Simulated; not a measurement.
**A series of single points on Hf**

System: Hf (P6₃/mmc, 4 atoms in the cell).
Method: DFT, BLYP, plane waves (420 eV) with PAW, scalar-relativistic, no spin polarisation.

The 5 runs differ only in the geometry, by an even scaling of the cell at fixed fractional positions.

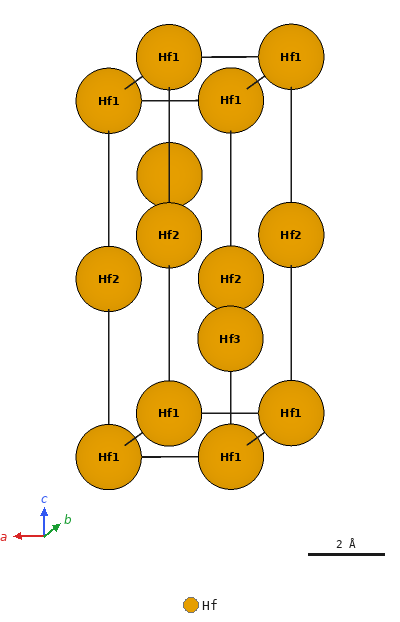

Figure 1. The structure of run 3 (spheres-only view of the cell of the calculation, seen at an oblique angle; atoms are numbered from 1 in the order of the input).

**Input of run 3**
```yaml
crystal:
  lattice:
    - [3.2273771963, 0.0, 0.0]
    - [-1.6136885981, 2.7949906396, 0.0]
    - [0.0, 0.0, 10.3168723984]
  atoms:
    - { symbol: Hf, position: [0.0, 1.0, 0.0] }
    - { symbol: Hf, position: [0.0, 1.0, 0.5] }
    - { symbol: Hf, position: [0.3333333333, 0.6666666667, 0.25] }
    - { symbol: Hf, position: [0.6666666667, 0.3333333333, 0.75] }
hamiltonian:
  xc: blyp
  pseudopotentials:
    kind: paw
    paw:
      Hf: "pseudopotentials/Hf.paw"
basis:
  ecutwfc: 420
  fft_grid_basis: typed
kpoints:
  mp_grid: { grid: [13, 13, 4], shift: [0, 0, 0] }
magnetization:
  spin_polarized: false
scf:
  occupations: { method: fermi_dirac, width: 0.1 }
  lower_state_search: "off"
output:
  stress: true
```

Run 4 differs from it as follows:
```diff
-    - [3.2273771963, 0.0, 0.0]
-    - [-1.6136885981, 2.7949906396, 0.0]
-    - [0.0, 0.0, 10.3168723984]
+    - [3.2698475561, 0.0, 0.0]
+    - [-1.634923778, 2.8317710501, 0.0]
+    - [0.0, 0.0, 10.4526362885]
```

**Results, with one run withheld**

```tsv
run	volume per atom (Å³)	free energy per atom, from the lowest run given (meV)	pressure (GPa)
1	20.474	126.19	15.85
2	21.405	52.77	9.62
3	23.266	0.00	0.03
4	24.196	?	?
5	26.058	87.51	−9.23
```

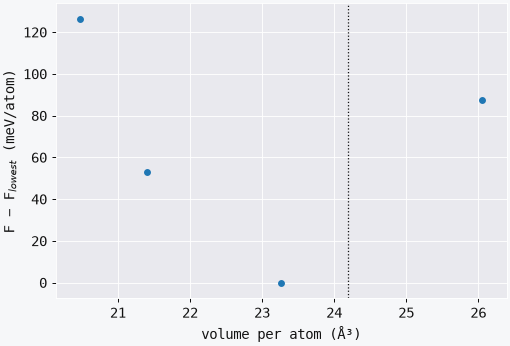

Figure 2. Free energy per atom of the runs given; the dotted line marks run 4.

What should run 4 give?

A quadratic polynomial in V^(−2/3) (the Birch–Murnaghan form), fitted to the 4 runs given, misses them by at most 0.69 meV per atom. With x = V^(−2/3) − 0.12495 Å⁻², it reads F = 5.5004 + 4664.3 x + 1.0729e+06 x² (meV per atom). At run 4 it gives 11.69 meV per atom, and the run itself gives 10.78. The slope of the fit gives a pressure −dF/dV of −3.67 GPa there, and the run prints −3.63 GPa. The fit has its minimum at 23.245 Å³ per atom, where V d²F/dV² gives 99.1 GPa. Cell shape and fractional positions are held, so this is the stiffness under even scaling; the relaxed bulk modulus wasn't computed.

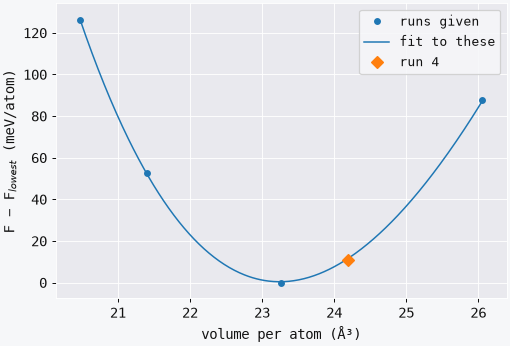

Figure 3. The fit and the withheld run.

**Output, shortened to warnings, some set-up lines, iterations and results (run 4)**
```
Basis set: ecut = 420 eV, 1931 PW (Γ), exchange–correlation on 48×48×144 points (8 copies of the dense FFT grid, shifted against one another)
Symmetry: 24 space group operations
k-points: 63 of 676
Initial density: superposition of atomic densities (neutral atoms: chi_scale 0, normalization atom), corrected by the library's trained network
[...]
SCF iter   1: F=—  HF=-62979.883054 eV  |F-HF|=—  |Δ(HF+E_count)|=         —  Δρ=5.74e-3  dr2=3.42e-2  ethr=1.77e-3  ⟨swp⟩=4.5  Hψ=11441  notcnv=0  defer=10
SCF iter   2: F=—  HF=-62979.881780 eV  |F-HF|=—  |Δ(HF+E_count)|=   1.27e-3  Δρ=3.79e-3  dr2=1.63e-2  ethr=3.29e-5  ⟨swp⟩=2.8  Hψ=7214  notcnv=0  defer=15
SCF iter   3: F=—  HF=-62979.882376 eV  |F-HF|=—  |Δ(HF+E_count)|=   5.96e-4  Δρ=1.60e-3  dr2=2.40e-3  ethr=1.57e-5  ⟨swp⟩=2.0  Hψ=6273  notcnv=0  defer=16
SCF iter   4: F=—  HF=-62979.881336 eV  |F-HF|=—  |Δ(HF+E_count)|=   1.04e-3  Δρ=4.09e-4  dr2=1.59e-4  ethr=2.31e-6  ⟨swp⟩=2.4  Hψ=7422  notcnv=0  defer=16
SCF iter   5: F=—  HF=-62979.881357 eV  |F-HF|=—  |Δ(HF+E_count)|=   2.04e-5  Δρ=1.89e-4  dr2=2.83e-5  ethr=1.53e-7  ⟨swp⟩=2.1  Hψ=7343  notcnv=0  defer=16
SCF iter   6: F=—  HF=-62979.881383 eV  |F-HF|=—  |Δ(HF+E_count)|=   2.65e-5  Δρ=9.40e-5  dr2=1.85e-5  ethr=2.72e-8  ⟨swp⟩=2.2  Hψ=7342  notcnv=0  defer=16
SCF iter   7: F=—  HF=-62979.881374 eV  |F-HF|=—  |Δ(HF+E_count)|=   9.27e-6  Δρ=4.11e-5  dr2=1.60e-6  ethr=1.78e-8  ⟨swp⟩=2.2  Hψ=7153  notcnv=0  defer=16
SCF iter   8: F=—  HF=-62979.881375 eV  |F-HF|=—  |Δ(HF+E_count)|=   1.11e-6  Δρ=1.64e-5  dr2=2.97e-7  ethr=1.54e-9  ⟨swp⟩=2.3  Hψ=7381  notcnv=0  defer=16
SCF iter   9: F=-62979.881375 eV  HF=-62979.881375 eV  |F-HF|=4.48e-9  |Δ(HF+E_count)|=   1.00e-7  Δρ=3.02e-6  dr2=6.20e-9  ethr=9.62e-11  ⟨swp⟩=6.0  Hψ=18060  notcnv=0
SCF 1 converged in 9 iterations: F = -62979.881375 eV  dr2 = 6.20e-9
SCF converged after 9 iterations
Free energy (F): -62979.881375 eV
Harris-Foulkes:  -62979.881375 eV  (|F-HF|=4.48e-9)
Internal energy: -62979.696422 eV  (E = F + TS)
E sigma→0 (E₀):  -62979.788898 eV
Entropy (-TS):   -0.184953 eV (-46.238 meV/atom)
Fermi energy:    18.615325 eV
--- Per-component energies (eV) ---
  E_band       = 2.770519
  E_kinetic    = 1689.763265
  E_local      = -21115.072975  (includes V_loc(G=0)·N_el)
  E_nonlocal   = -4985.063925
  E_hartree    = 9874.428951
  E_xc         = -1186.626105
  E_vxc        = -1041.767228  (∫ρ·V_xc dr)
  E_paw        = -27818.186822  (= ΣΔE_a)
  E_vpaw       = 5706.055763  (= ΣTr[D̂ρ^β])
  E_aug_tail   = -0.000006  (compensation charges beyond the density's cutoff)
  E_ewald      = -19439.265336
  E_core_change = 0.326529  (= ΣΔE_core)
  E_smearing   = -0.184953  (= −TS)
  E_closure    = 0.000000  (closes the sum)
  Σ components = -62979.881375   (vs F -62979.881375, Δ=0.00e0)
--- Stress (GPa, compression-positive) ---
       -3.607624       0.000000       0.000000
        0.000000      -3.607624       0.000000
        0.000000       0.000000      -3.683266
  P = ⅓ Tr σ = -3.6328 GPa (-36.328 kbar)
```

Notes: Spin–orbit coupling is left out, which matters for Hf.

Time and hardware: 4 timed runs behind this (BLYP equation of state; inputs of 4 atoms) needed 8 to 8.8 s of wall time each, on 2 threads (processor not recorded). The program was a development build.
